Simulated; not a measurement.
Run report: ZnS, geometry relaxation (part 2 of 2)

The same run, continued: ZnS (slab, 2 atoms in the cell); DFT PBE, scalar-relativistic, plane waves, PAW, no spin polarisation; cutoff 420 eV, 6×6×1 k-mesh, Gaussian smearing of 0.02 eV.

Geometry of the input (Å; fractional positions):
```
3.6053  0.0000  0.0000
-1.8027  3.1223  0.0000
0.0000  0.0000  18.0000
Zn 0.3333  0.6667  0.5000
S  0.6667  0.3333  0.5261
```

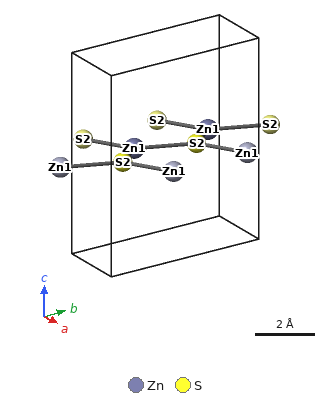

**Figure 1.** The geometry at step 3 of the log (ball-and-stick view of the 1 × 2 repeat of the cell, with the vacuum cut short, seen slightly off an axis; neighbours outside the cell are drawn fainter; atoms are numbered from 1 in the order of the input).

### The program's output, continued
```
relax step   6: F+E_penalty+E_count = -4222.27842853 eV  Δ(F+E_penalty+E_count) = -3.967e-3 eV  max|allowed force component| = 1.545e-3 eV/Å  Δτ_max = 0.0000 Å  P = +0.024 N/m  Ω = 323.390 Å³  fix = [c, alpha, beta]  reactions: c +0.000 N/m  stress off target by 2.39e-2 N/m on what of the cell is left free  SCF on the basis re-selected at this cell (its energy is not comparable with the rows above)  (10 SCF iters)
basis re-selected at this cell: Δ(F+E_penalty+E_count) = -3.967e-3 eV, ΔP = +0.024 N/m vs the last step (what re-selecting the basis moved, of the pressure what is left beyond the Pulay correction that the steps carried, after the strain that the cell walked since its last selection, with what the two solves' SCF thresholds leave and, on support functions, any second-order correction that the steps lacked; it is no measure of the basis error at this ecutwfc). The dense FFT grid was sized anew with the basis: this SCF ran on 27×27×180 points, the steps before it on 25×25×180, so part of this shift can come from that change (see relax.cell in the input reference). This SCF's stress stands 2.39e-2 N/m from its target on what of the cell is left free (relax.cell.stress_2d_tol is 2.00e-2 N/m) and its largest allowed force component is 1.54e-3 eV/Å (relax.f_tol is 5.00e-3 eV/Å): not within both, so this SCF does not close the relaxation
Crystal: 2 atoms, lattice volume = 323.546 Å³
iter 1 solved again at ethr=4.42e-8 eV; its pass at ethr=3.10e-3 eV (dr2=7.96e-6 eV) is discarded
SCF iter   1: F=—  HF=-4222.278458 eV  |F-HF|=—  |Δ(HF+E_count)|=         —  Δρ=2.87e-5  dr2=7.68e-6  ethr=4.42e-8  ⟨swp⟩=3.9  Hψ=711  notcnv=0
preconditioner: auto → none  [insulator: Δε(μ)=2.549 eV  Ē_g=11.202 eV  σ=0.020 eV  W_gap=1.00  n_scr=12 (ndim 8)  ℏωp=8.8 eV  f_vac=0.815  D(μ)=0.00/eV (n_scr^D=0)  ε∞_Penn≈1.6]
SCF iter   2: F=—  HF=-4222.278422 eV  |F-HF|=—  |Δ(HF+E_count)|=   3.55e-5  Δρ=1.91e-5  dr2=4.32e-6  ethr=4.27e-8  ⟨swp⟩=2.0  Hψ=147  notcnv=0
SCF iter   3: F=—  HF=-4222.278420 eV  |F-HF|=—  |Δ(HF+E_count)|=   2.34e-6  Δρ=9.17e-6  dr2=1.70e-7  ethr=2.40e-8  ⟨swp⟩=2.9  Hψ=166  notcnv=0
SCF iter   4: F=—  HF=-4222.278428 eV  |F-HF|=—  |Δ(HF+E_count)|=   8.15e-6  Δρ=1.76e-6  dr2=8.05e-9  ethr=9.42e-10  ⟨swp⟩=2.4  Hψ=160  notcnv=0
iter 5 did not close the SCF: its close was put off until two iterations running show no level that it waits for move by more than its bar (scf_convergence_deferred on its scf_iter line)
SCF iter   5: F=-4222.278428 eV  HF=-4222.278428 eV  |F-HF|=8.00e-11  |Δ(HF+E_count)|=   1.02e-9  Δρ=4.40e-7  dr2=4.57e-10  ethr=7.26e-12  ⟨swp⟩=13.3  Hψ=787  notcnv=0
iter 6 did not close the SCF: its close was put off until two iterations running show no level that it waits for move by more than its bar (scf_convergence_deferred on its scf_iter line)
SCF iter   6: F=-4222.278428 eV  HF=-4222.278428 eV  |F-HF|=1.50e-10  |Δ(HF+E_count)|=  2.25e-10  Δρ=2.04e-7  dr2=8.75e-11  ethr=2.54e-12  ⟨swp⟩=6.0  Hψ=562  notcnv=0
SCF iter   7: F=-4222.278428 eV  HF=-4222.278428 eV  |F-HF|=1.91e-11  |Δ(HF+E_count)|=  4.64e-11  Δρ=4.00e-8  dr2=6.50e-12  ethr=1.00e-12  ⟨swp⟩=6.4  Hψ=561  notcnv=0
SCF 7 converged in 7 iterations: F = -4222.278428 eV  dr2 = 6.50e-12
relax step   7: F+E_penalty+E_count = -4222.27842818 eV  Δ(F+E_penalty+E_count) = +3.509e-7 eV  max|allowed force component| = 1.307e-4 eV/Å  Δτ_max = 0.0013 Å  P = +0.002 N/m  Ω = 323.546 Å³  energy of the carried Pulay correction = -7.691e-6 eV  fix = [c, alpha, beta]  reactions: c +0.000 N/m  (7 SCF iters, dr2 threshold 1.31e-9 eV, accepted)
iter 1 solved again at ethr=1.57e-6 eV; its pass at ethr=3.10e-3 eV (dr2=2.83e-4 eV) is discarded
SCF iter   1: F=—  HF=-4222.278460 eV  |F-HF|=—  |Δ(HF+E_count)|=         —  Δρ=1.21e-6  dr2=3.37e-9  ethr=1.57e-6  ⟨swp⟩=4.3  Hψ=1147  notcnv=0
eigensolver tolerance schedule: the retry pair's looser diagonalisation over-reported the residual by 84038.10 of it (diagonalisation noise at an unbounded share of the residual, at the tolerance the schedule requests for it); recorded, not acted on — ethr = c·dr2/N_el stays at c = 1.0e-1
SCF iter   2: F=—  HF=-4222.278430 eV  |F-HF|=—  |Δ(HF+E_count)|=   3.03e-5  Δρ=9.02e-7  dr2=2.99e-9  ethr=1.87e-11  ⟨swp⟩=5.6  Hψ=342  notcnv=0
SCF iter   3: F=—  HF=-4222.278430 eV  |F-HF|=—  |Δ(HF+E_count)|=  8.00e-10  Δρ=4.71e-7  dr2=5.90e-10  ethr=1.66e-11  ⟨swp⟩=2.1  Hψ=152  notcnv=0
SCF iter   4: F=—  HF=-4222.278430 eV  |F-HF|=—  |Δ(HF+E_count)|=  9.09e-11  Δρ=3.45e-7  dr2=2.99e-10  ethr=3.28e-12  ⟨swp⟩=1.3  Hψ=99  notcnv=0
SCF iter   5: F=—  HF=-4222.278430 eV  |F-HF|=—  |Δ(HF+E_count)|=  5.00e-11  Δρ=1.68e-7  dr2=6.36e-11  ethr=1.66e-12  ⟨swp⟩=2.3  Hψ=133  notcnv=0
SCF iter   6: F=—  HF=-4222.278430 eV  |F-HF|=—  |Δ(HF+E_count)|=  1.36e-11  Δρ=6.62e-8  dr2=9.75e-12  ethr=1.00e-12  ⟨swp⟩=1.6  Hψ=101  notcnv=0
SCF iter   7: F=—  HF=-4222.278430 eV  |F-HF|=—  |Δ(HF+E_count)|=  1.82e-12  Δρ=4.75e-8  dr2=4.64e-12  ethr=1.00e-12  ⟨swp⟩=1.1  Hψ=92  notcnv=0
SCF iter   8: F=-4222.278430 eV  HF=-4222.278430 eV  |F-HF|=5.46e-12  |Δ(HF+E_count)|=  6.37e-12  Δρ=2.14e-8  dr2=9.05e-13  ethr=1.00e-12  ⟨swp⟩=9.7  Hψ=606  notcnv=0
SCF 8 converged in 8 iterations: F = -4222.278430 eV  dr2 = 9.05e-13
relax step   8: F+E_penalty+E_count = -4222.27842976 eV  Δ(F+E_penalty+E_count) = -1.577e-6 eV  max|allowed force component| = 1.304e-4 eV/Å  Δτ_max = 0.0000 Å  P = +0.002 N/m  Ω = 323.546 Å³  fix = [c, alpha, beta]  reactions: c +0.000 N/m  stress off target by 2.47e-3 N/m on what of the cell is left free  SCF on the basis re-selected at this cell (its energy is not comparable with the rows above)  (8 SCF iters)
```

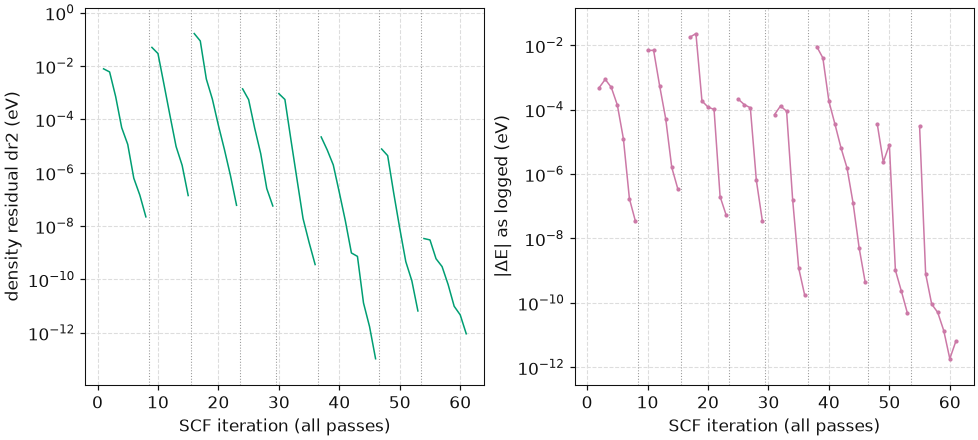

**Figure 2.** Convergence of the self-consistent field: density residual dr2 and size of the energy change against the SCF iteration. The dotted lines part the SCF passes of the relaxation: geometry steps, rejected trials and re-solves on a re-selected basis. The 8 passes take 6 to 10 iterations each, 61 in all.

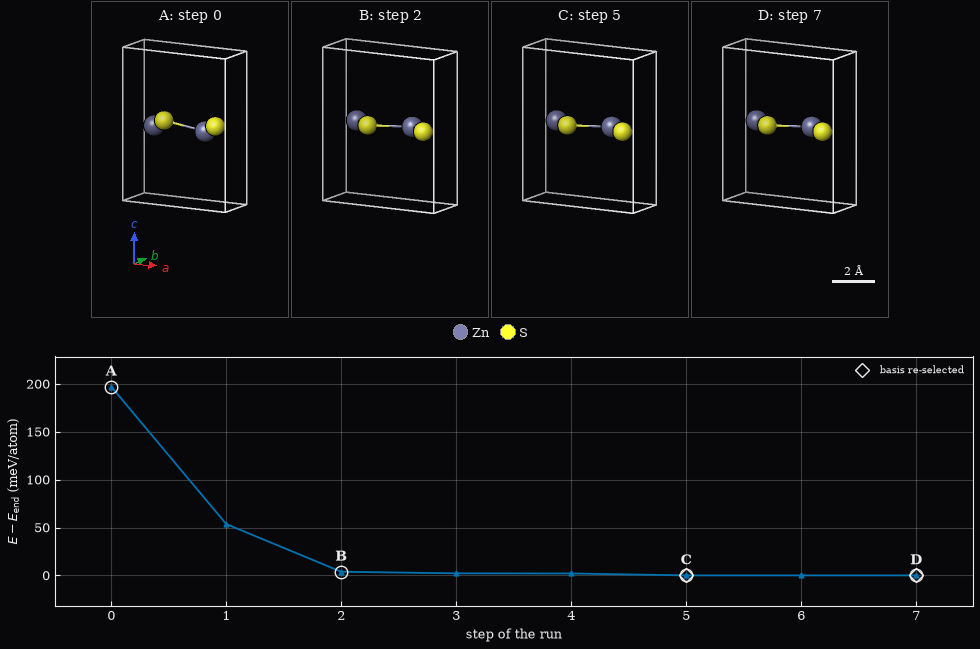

**Figure 3.** Frames of the relaxation (ball-and-stick view of the 2 × 1 repeat of the cell, with the vacuum cut short, seen slightly off an axis) above the curves, on which the letters mark them (the first geometry is step 0 here and step 1 in the log).

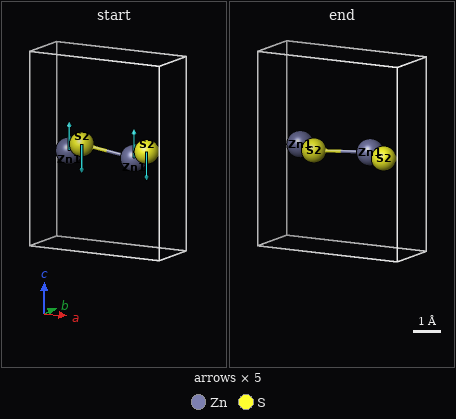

**Figure 4.** Before (left) and after (right) the relaxation, at one scale (ball-and-stick view of the 2 × 1 repeat of the cell, with the vacuum cut short, seen slightly off an axis). The teal arrows give the displacements (without the part carried along by the change of the cell), magnified 5 times. After 5 geometry steps the energy has fallen by 197 meV per atom. Largest force component: 0.16 eV/Å at the start, 0.00013 eV/Å at the end. The largest moves relative to the cell, 0.23 Å, are those of Zn1 and S2. By element the largest moves are Zn 0.23 Å, S 0.23 Å. In the plane the drawn cell goes a 7.211 → 7.772 Å (+7.8 %), b 3.605 → 3.886 Å (+7.8 %). Among the contacts that change: Zn1–S2 2.134 → 2.244 Å. Among the angles that change: S2–Zn1–S2 115.3° → 120.0°, Zn1–S2–Zn1 115.3° → 120.0°. The energy change given includes the shifts at the re-selections in mid-walk, which come without any move. A last SCF at the same geometry on a re-selected plane-wave basis shifts the energy by next to nothing (0.0 meV per atom). (Atoms are counted from 1 in the order of the input.)

```
basis re-selected at this cell: Δ(F+E_penalty+E_count) = -1.577e-6 eV, ΔP = +0.000 N/m vs the last step (what re-selecting the basis moved, of the pressure what is left beyond the Pulay correction that the steps carried, after the strain that the cell walked since its last selection, with what the two solves' SCF thresholds leave and, on support functions, any second-order correction that the steps lacked; it is no measure of the basis error at this ecutwfc). This SCF's stress stands 2.47e-3 N/m from its target on what of the cell is left free (relax.cell.stress_2d_tol is 2.00e-2 N/m) and its largest allowed force component is 1.30e-4 eV/Å (relax.f_tol is 5.00e-3 eV/Å): within both
SCF converged after 8 iterations
Free energy (F): -4222.278430 eV
Harris-Foulkes:  -4222.278430 eV  (|F-HF|=5.46e-12)
Internal energy: -4222.278430 eV  (E = F + TS)
E sigma→0 (E₀):  -4222.278430 eV
Fermi energy:    -4.773989 eV
--- Per-component energies (eV) ---
  E_band       = -200.229225
  E_kinetic    = 237.276276
  E_local      = -14569.536752  (includes V_loc(G=0)·N_el)
  E_nonlocal   = 642.032019
  E_hartree    = 7014.876598
  E_xc         = -233.662885
  E_vxc        = -138.431911  (∫ρ·V_xc dr)
  E_paw        = -2427.922807  (= ΣΔE_a)
  E_vpaw       = -401.321672  (= ΣTr[D̂ρ^β])
  E_aug_tail   = -0.000359  (compensation charges beyond the density's cutoff)
  E_ewald      = 5114.659481
  E_smearing   = -0.000000  (= −TS)
  E_closure    = 0.000000  (closes the sum)
  Σ components = -4222.278430   (vs F -4222.278430, Δ=0.00e0)
--- Forces (eV/Å), atoms counted from 1 ---
  atom   1  Zn     0.00000000    -0.00000000     0.00013042
  atom   2  S     -0.00000000     0.00000000    -0.00013044
  max |Σ_I F_I| component: 2.40e-8 eV/Å
--- 2D stress c σ (N/m, compression-positive) ---
        0.002475      -0.000000      -0.000000
       -0.000000       0.002475      -0.000000
       -0.000000      -0.000000       0.000000
  P = ½ c Tr σ = 0.0025 N/m
--- Band table (eV; the first three rows and the last of 7) ---
  k-point 0: bands = ["-18.1438", "-12.2714", "-12.2714", "-11.6645", "-11.6645", "-11.5656", "-7.6165", "-6.0487", "-6.0487", "-3.4994", "-0.5219 (-0.5240°)", "-0.4273", "0.5594"]
  k-point 1: bands = ["-17.9878", "-12.2691", "-12.1934", "-11.7052", "-11.6690", "-11.5529", "-7.4841", "-7.3457", "-6.4800", "-2.3406", "-0.2939 (-0.2948°)", "-0.1741", "0.7641"]
  k-point 2: bands = ["-17.6424", "-12.1846", "-12.0195", "-11.7786", "-11.6779", "-11.5235", "-9.3428", "-7.2180", "-6.7144", "-1.8210", "-0.7551", "0.5737", "1.4955"]
  k-point 6: bands = ["-17.3564", "-12.0633", "-11.8583", "-11.8035", "-11.7095", "-11.2876", "-10.0049", "-9.0372", "-6.1342", "-1.1544", "0.4511", "1.6096", "2.6290"]
  ° read free of the cell's end (the report's vacuum.weakly_bound_levels)
--- Relaxed structure (6 steps of the walk, 6 accepted, 2 SCFs on fresh bases) ---
  F+E_penalty+E_count = -4222.27842976 eV   max|allowed force component| = 1.304e-4 eV/Å   (the final SCF, on the basis selected at the relaxed cell)
  cell:  # Å, volume = 323.5456 Å³
    - [3.886086441890079, 3.1115753509095455e-7, 1.2399851757099488e-80]
    - [-1.9430434904153695, 3.365449424400321, -2.9992205439482977e-81]
    - [8.508536502242156e-80, 2.5360251855981495e-80, 24.73887208]
  atoms:
    - { symbol: Zn, position: [0.33333333333333337, 0.6666666666666665, 0.3732829561554943] }
    - { symbol: S, position: [0.6666666666666669, 0.3333333333333334, 0.3732925538464962] }
```

### Trajectory as extended XYZ (Å, eV, eV/Å), 8 frames, from step=1 to step=8
```
2
Lattice="3.6053 0.0000 0.0000 -1.8027 3.1223 0.0000 0.0000 0.0000 24.7389" Properties=species:S:1:pos:R:3:forces:R:3 step=1 energy=-4221.88427
Zn    0.0000    2.0815    9.0000    0.0000   0.0000  -0.1629
S     1.8027    1.0408    9.4694    0.0000   0.0000   0.1628
2
Lattice="3.7500 0.0000 0.0000 -1.8750 3.2476 0.0000 0.0000 0.0000 24.7389" Properties=species:S:1:pos:R:3:forces:R:3 step=2 energy=-4222.17124
Zn    0.0000    2.1650    9.0561    0.0000   0.0000   0.1122
S     1.8750    1.0825    9.4133    0.0000   0.0000  -0.1122
2
Lattice="3.9117 0.0000 0.0000 -1.9559 3.3877 0.0000 0.0000 0.0000 24.7389" Properties=species:S:1:pos:R:3:forces:R:3 step=3 energy=-4222.27079
Zn    0.0000    2.2584    9.2322    0.0000   0.0000   0.0031
S     1.9559    1.1292    9.2372    0.0000   0.0000  -0.0031
2
Lattice="3.8858 0.0000 0.0000 -1.9429 3.3652 0.0000 0.0000 0.0000 24.7389" Properties=species:S:1:pos:R:3:forces:R:3 step=4 energy=-4222.27416
Zn    0.0000    2.2435    9.2184    0.0000   0.0000   0.0180
S     1.9429    1.1217    9.2511    0.0000   0.0000  -0.0180
2
Lattice="3.8852 0.0000 0.0000 -1.9426 3.3646 0.0000 0.0000 0.0000 24.7389" Properties=species:S:1:pos:R:3:forces:R:3 step=5 energy=-4222.27446
Zn    0.0000    2.2431    9.2333    0.0000   0.0000   0.0015
S     1.9426    1.1215    9.2361    0.0000   0.0000  -0.0015
2
Lattice="3.8852 0.0000 0.0000 -1.9426 3.3646 0.0000 0.0000 0.0000 24.7389" Properties=species:S:1:pos:R:3:forces:R:3 step=6 energy=-4222.27843
Zn    0.0000    2.2431    9.2333    0.0000   0.0000   0.0015
S     1.9426    1.1215    9.2361    0.0000   0.0000  -0.0015
2
Lattice="3.8861 0.0000 0.0000 -1.9430 3.3654 0.0000 0.0000 0.0000 24.7389" Properties=species:S:1:pos:R:3:forces:R:3 step=7 energy=-4222.27843
Zn    0.0000    2.2436    9.2346    0.0000   0.0000   0.0001
S     1.9430    1.1218    9.2348    0.0000   0.0000  -0.0001
2
Lattice="3.8861 0.0000 0.0000 -1.9430 3.3654 0.0000 0.0000 0.0000 24.7389" Properties=species:S:1:pos:R:3:forces:R:3 step=8 energy=-4222.27843
Zn    0.0000    2.2436    9.2346    0.0000   0.0000   0.0001
S     1.9430    1.1218    9.2348    0.0000   0.0000  -0.0001
```

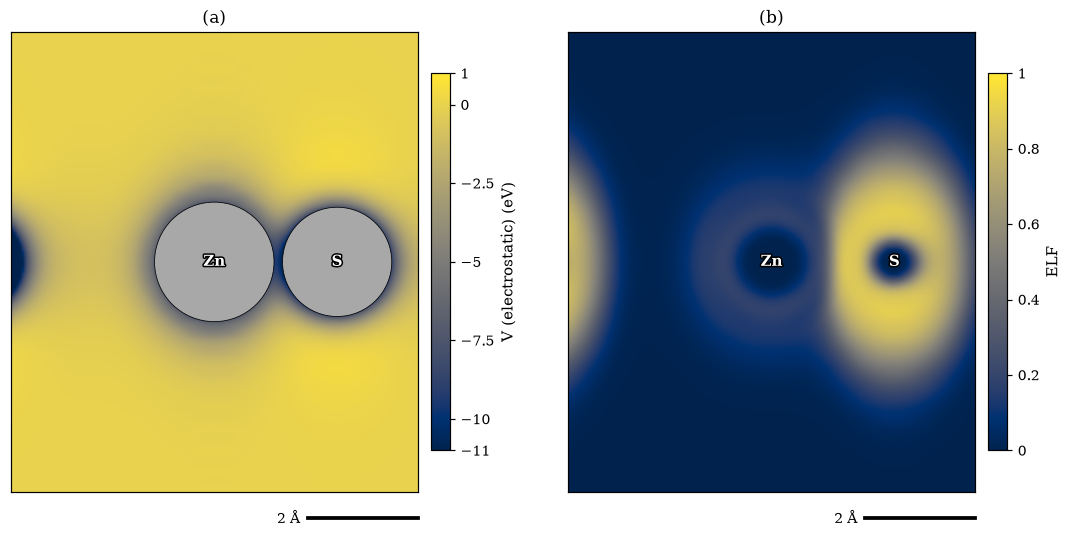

**Figure 5.** (a) electrostatic potential (local pseudopotential plus Hartree) felt by an electron; (b) electron localisation function on the (110) plane of the calculation cell, a cut from vacuum to vacuum. Grey discs, where drawn, cover atomic cores. Zn–S (2.24 Å): the ELF is about 0.60 at the midpoint. The plotted fields are those of the smooth pseudo-waves, so they aren't physical inside the PAW spheres.

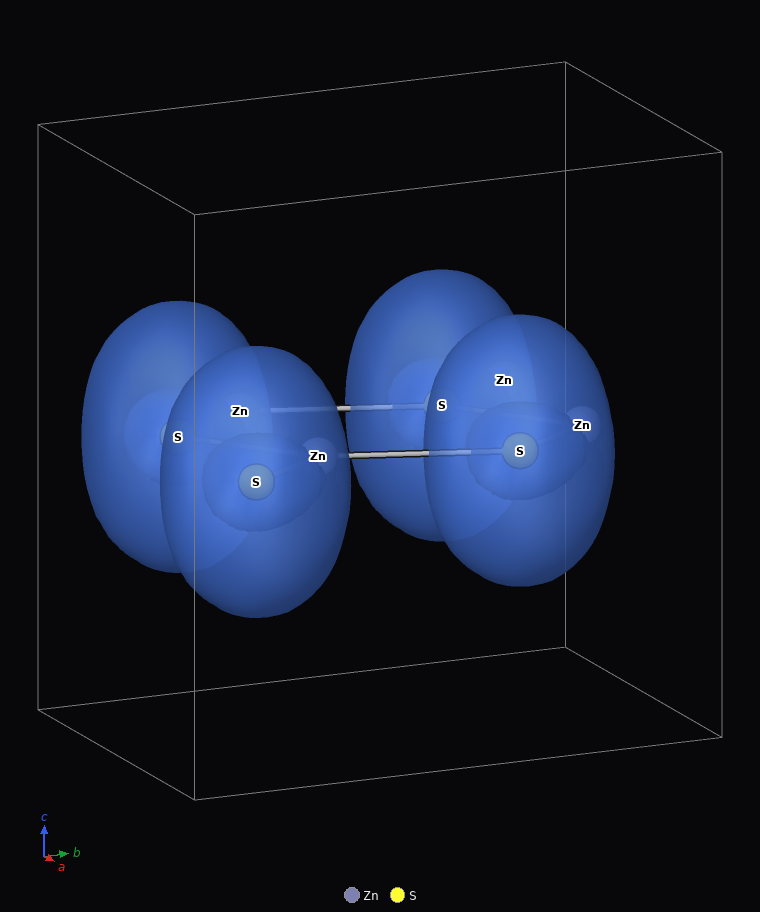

**Figure 6.** Isosurface of the ELF at 0.75 (blue), seen slightly off an axis. Only the valence region is drawn (cores and ρ < 0.01 e/Å³ removed). Sticks mark near contacts. Profiles from the grid: Zn–S (2.24 Å): the ELF is about 0.60 at the midpoint.

### Key numbers

```tsv
quantity	value
outcome	converged
electrons treated	18
free energy	−4222.2784 eV
Fermi energy	−4.774 eV
gap on the k-point mesh	2.55 eV
final volume	323.55 Å³
largest force (length of the vector) at the end	under 0.001 eV/Å
wall time	12 s (CPU time 43 s)
peak memory	0.61 GiB
```
